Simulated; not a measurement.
# SiC: one change and its effect

System: SiC (Fm-3m, 2 atoms in the cell).
Method of the first run: DFT, PBE, all-electron PAW with datasets made for the crystal, scalar-relativistic, no spin polarisation.

Text and figures count atoms from 1; the logs count them from 0 in places.

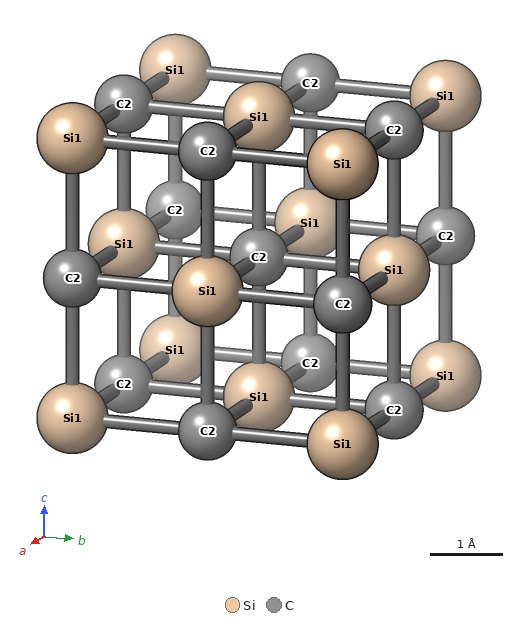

Fig. 1: The structure (ball-and-stick view of the cell 4 times as large as that of the calculation, set on its symmetry axes, seen slightly off an axis; atoms are numbered from 1 in the order of the input). Near neighbours in the crystal (not all of them lie inside the picture): Si has 6 C at 2.03 Å; C has 6 Si at 2.03 Å.

## Input file, the first run
```yaml
crystal:
  lattice:
    - [0.0, 2.0280690359, 2.0280690359]
    - [2.0280690359, 0.0, 2.0280690359]
    - [2.0280690359, 2.0280690359, 0.0]
  atoms:
    - { symbol: Si, position: [0.0, 0.0, 0.0] }
    - { symbol: C, position: [0.5, 0.5, 0.5] }
kpoints:
  mp_grid: { grid: [17, 17, 17] }
scf:
  occupations: { method: fermi_dirac, width: 0.05 }
hamiltonian:
  xc: pbe
  pseudopotentials: { kind: all_electron, datasets: crystal }
output:
  forces: true
  stress: true
  eigenvalues: true
```

Launched with:
```bash
dft run input.yaml --threads 1 --pin off --max-ram 2048MiB --backend cpu --events-out ev --progress --plain --runs-dir out
```

Hardware: 1 thread of Intel Xeon (Granite Rapids), 64 GiB of memory available, shared host.

## Output, shortened to warnings, some set-up lines, iterations and results (the first run)
```
Basis set: ecut = 320 eV, 229 PW (Γ), exchange–correlation on 36×36×36 points (8 copies of the dense FFT grid, shifted against one another)
Symmetry: 48 space group operations
k-points: 165 of 4913
Initial density: superposition of atomic densities (neutral atoms: chi_scale 0, normalization atom)
[...]
SCF iter   1: F=—  HF=-8929.162745 eV  |F-HF|=—  |Δ(HF+E_count)|=         —  Δρ=1.54e-1  dr2=4.39e0  ethr=5.93e-2  ⟨swp⟩=2.1  Hψ=7587  notcnv=0
SCF iter   2: F=—  HF=-8928.056284 eV  |F-HF|=—  |Δ(HF+E_count)|=    1.11e0  Δρ=4.20e-2  dr2=1.88e-1  ethr=2.20e-3  ⟨swp⟩=3.1  Hψ=6339  notcnv=0  defer=40
SCF iter   3: F=—  HF=-8928.042140 eV  |F-HF|=—  |Δ(HF+E_count)|=   1.41e-2  Δρ=1.38e-2  dr2=1.72e-2  ethr=2.20e-3  ⟨swp⟩=3.0  Hψ=3116  notcnv=0
SCF iter   4: F=—  HF=-8928.060244 eV  |F-HF|=—  |Δ(HF+E_count)|=   1.81e-2  Δρ=4.81e-3  dr2=2.66e-3  ethr=2.15e-4  ⟨swp⟩=2.1  Hψ=3295  notcnv=0  defer=4
SCF iter   5: F=—  HF=-8928.062765 eV  |F-HF|=—  |Δ(HF+E_count)|=   2.52e-3  Δρ=9.09e-4  dr2=1.02e-4  ethr=3.32e-5  ⟨swp⟩=2.7  Hψ=2299  notcnv=0
SCF iter   6: F=—  HF=-8928.063377 eV  |F-HF|=—  |Δ(HF+E_count)|=   6.11e-4  Δρ=1.89e-4  dr2=1.15e-6  ethr=1.27e-6  ⟨swp⟩=3.0  Hψ=3150  notcnv=0
SCF iter   7: F=-8928.063380 eV  HF=-8928.063380 eV  |F-HF|=8.71e-8  |Δ(HF+E_count)|=   3.21e-6  Δρ=3.11e-5  dr2=3.42e-8  ethr=1.44e-8  ⟨swp⟩=3.0  Hψ=2421  notcnv=0
SCF 1 converged in 7 iterations: F = -8928.063373 eV  dr2 = 3.42e-8
  Residual-converged pass: ⟨swp⟩=3.8  Hψ=2821  notcnv=0  max |occ|·‖R‖ = 5.3e-6 eV (tolerance 5.3e-6 eV)  dr2=3.30e-8  dr2_onsite=4.87e-8  max |Δocc| = 6.5e-10
SCF converged after 7 iterations
Free energy (F): -8928.063373 eV
Harris-Foulkes:  -8928.063373 eV  (|F-HF|=8.71e-8)
Internal energy: -8928.060894 eV  (E = F + TS)
E sigma→0 (E₀):  -8928.062133 eV
Entropy (-TS):   -0.002479 eV (-1.239 meV/atom)
Past the cutoff: the bands carry plane waves up to 1.75 times it, of which those up to 1.5 times it add -0.000134 eV an atom, each by itself; the spheres take 0.000104 eV an atom off the energy for waves past 1.75 times it
By the cutoff:   a pressure is off by up to 0.008 GPa (1.2 times the spheres' own share and the shells' term, over an atom's volume, and 0.004 GPa: a bound that held against runs at twice the plane waves)
Past the cutoffs: a stress includes 0.0042 GPa for waves and charges beyond them, in addition to the slope of what the spheres take
In the spheres:  the bands' charges fall short by 7.3e-7 e at most (sound up to 1e-3), those of shells solved beside the bands by 5.6e-8 e (sound up to 5e-4)
Fermi energy:    15.568892 eV
--- Per-component energies (eV) ---
  E_band       = 67.237526
  E_kinetic    = 120.805729
  E_local      = -1046.578621  (includes V_loc(G=0)·N_el)
  E_nonlocal   = 5.931807
  E_hartree    = 484.122478
  E_xc         = -82.299740
  E_vxc        = -105.341261  (∫ρ·V_xc dr)
  E_paw        = -10514.674694  (= ΣΔE_a)
  E_vpaw       = -3468.285355  (= ΣTr[D̂ρ^β])
  E_ewald      = -1487.828026
  E_smearing   = -0.002479  (= −TS)
  E_closure    = 3592.460174  (closes the sum)
  Σ components = -8928.063373   (vs F -8928.063373, Δ=0.00e0)
  The terms above E_closure are by the made datasets' own strengths, without shells solved beside the bands.
--- Forces (eV/Å), atoms counted from 1 ---
  atom   1  Si    -0.00000000     0.00000000     0.00000000
  atom   2  C      0.00000000     0.00000000    -0.00000000
  max |Σ_I F_I| component: 3.52e-30 eV/Å
--- Stress (GPa, compression-positive) ---
        0.235268      -0.000000       0.000000
       -0.000000       0.235268      -0.000000
       -0.000000       0.000000       0.235268
  P = ⅓ Tr σ = 0.2353 GPa (2.353 kbar)
  It holds what live shells' own plane waves past their cutoff add
```

The second run used a changed input.

## The two runs side by side

| quantity | the first run | the second run |
| --- | --- | --- |
| outcome | converged | converged |
| free energy per atom (eV) | −4464.0317 | −139.0469 |
| energy per atom, smearing taken to zero (eV) | −4464.0311 | −139.0463 |
| pressure (GPa) | 0.24 | 0.39 |
| largest force (eV/Å) | 0.000 | 0.000 |
| SCF iterations | 7 | 6 |
| irreducible k-points | 165 | 165 |
| plane waves at Γ | 229 | 1411 |
| wall time (shared host) | 3.9 s | 2.5 s |

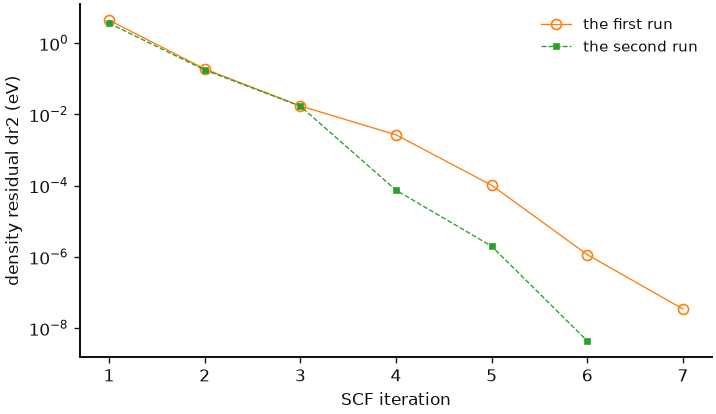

Fig. 2: Convergence of the two runs: density residual dr2 against the SCF iteration. The first run takes 7 iterations in all, and the second run takes 6.

What was changed in the input?

The change (lines with − go, lines with + come):
```diff
-  pseudopotentials: { kind: all_electron, datasets: crystal }
+  pseudopotentials: { kind: nc }
```

The total energies belong to different models, so their difference says nothing on which is more stable or more accurate. The pressure goes from 0.24 to 0.39 GPa. The SCF takes 6 iterations against 7. The plane waves at Γ go from 229 to 1411. On the same kind of shared host the second run took about 0.65 times as long. The two runs start from different initial densities, which also moves the count.

## Output, shortened to warnings, some set-up lines, iterations and results (the second run)
```
Basis set: ecut = 1115.666836 eV, 1411 PW (Γ), exchange–correlation on 64×64×64 points (8 copies of the dense FFT grid, shifted against one another)
Symmetry: 48 space group operations
k-points: 165 of 4913
Initial density: superposition of atomic densities (chi_scale 0.1, normalization cell, long waves kept (reshape's long-wave potential 0.00 eV rms))
[...]
SCF iter   1: F=—  HF=-279.228171 eV  |F-HF|=—  |Δ(HF+E_count)|=         —  Δρ=1.38e-1  dr2=3.61e0  ethr=3.10e-3  ⟨swp⟩=6.0  Hψ=11836  notcnv=0
SCF iter   2: F=—  HF=-278.131173 eV  |F-HF|=—  |Δ(HF+E_count)|=    1.10e0  Δρ=4.13e-2  dr2=1.76e-1  ethr=3.10e-3  ⟨swp⟩=3.1  Hψ=4555  notcnv=0
SCF iter   3: F=—  HF=-278.091399 eV  |F-HF|=—  |Δ(HF+E_count)|=   3.98e-2  Δρ=1.55e-2  dr2=1.69e-2  ethr=2.20e-3  ⟨swp⟩=2.8  Hψ=2557  notcnv=0
SCF iter   4: F=—  HF=-278.093851 eV  |F-HF|=—  |Δ(HF+E_count)|=   2.45e-3  Δρ=7.59e-4  dr2=7.43e-5  ethr=2.12e-4  ⟨swp⟩=2.0  Hψ=1974  notcnv=0
SCF iter   5: F=—  HF=-278.093836 eV  |F-HF|=—  |Δ(HF+E_count)|=   1.46e-5  Δρ=1.34e-4  dr2=1.98e-6  ethr=9.29e-7  ⟨swp⟩=2.5  Hψ=2039  notcnv=0
SCF iter   6: F=-278.093836 eV  HF=-278.093836 eV  |F-HF|=2.35e-9  |Δ(HF+E_count)|=   1.33e-7  Δρ=8.78e-6  dr2=4.34e-9  ethr=1.25e-9  ⟨swp⟩=6.8  Hψ=7748  notcnv=0
SCF 1 converged in 6 iterations: F = -278.093836 eV  dr2 = 4.34e-9
SCF converged after 6 iterations
Free energy (F): -278.093836 eV
Harris-Foulkes:  -278.093836 eV  (|F-HF|=2.35e-9)
Internal energy: -278.091359 eV  (E = F + TS)
E sigma→0 (E₀):  -278.092597 eV
Entropy (-TS):   -0.002477 eV (-1.239 meV/atom)
Fermi energy:    14.006945 eV
--- Per-component energies (eV) ---
  E_band       = 54.710095
  E_kinetic    = 164.395108
  E_local      = -54.007619  (includes V_loc(G=0)·N_el)
  E_nonlocal   = 18.568436
  E_hartree    = 19.301267
  E_xc         = -104.023604
  E_vxc        = -112.848670  (∫ρ·V_xc dr)
  E_ewald      = -322.324947
  E_smearing   = -0.002477  (= −TS)
  E_closure    = 0.000000  (closes the sum)
  Σ components = -278.093836   (vs F -278.093836, Δ=0.00e0)
--- Forces (eV/Å), atoms counted from 1 ---
  atom   1  Si    -0.00000000     0.00000000    -0.00000000
  atom   2  C      0.00000000     0.00000000     0.00000000
  max |Σ_I F_I| component: 9.56e-30 eV/Å
--- Stress (GPa, compression-positive) ---
        0.390898      -0.000000       0.000000
       -0.000000       0.390898       0.000000
        0.000000       0.000000       0.390898
  P = ⅓ Tr σ = 0.3909 GPa (3.909 kbar)
```
